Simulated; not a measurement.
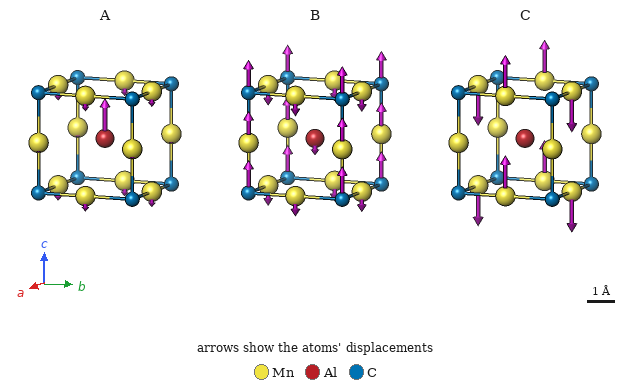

Modes of solid Mn$_{3}$AlC (a generated structure), space group Pm-3m (No. 221), at the zone centre (one member of each degenerate set). Displacements are drawn as purple arrows; their common scale and sign are arbitrary. The picture is a ball-and-stick view of the cell of the calculation, seen slightly off an axis. Only the shorter bonds are drawn.

Method: DFT PBE, scalar-relativistic, plane waves, PAW.

The frequencies depend somewhat on the k-mesh and the smearing.

Question: Give the symmetry species and the selection rules of each.

Answer: A is T₁u, infrared-active by symmetry (283 cm⁻¹). B is T₁u, infrared-active by symmetry (210 cm⁻¹). C is T₂u, silent by symmetry (neither infrared- nor Raman-active) (209 cm⁻¹). The crystal has a centre of inversion, so no mode is both. In a metal the free carriers screen the infrared response.

The PBE phonon run behind this took 16 min of wall time on one thread of Intel Xeon at 2.5 GHz (Skylake/Cascade Lake), with a peak memory of 1.9 GiB. The host was shared, so the time is rough. The program was a development build.
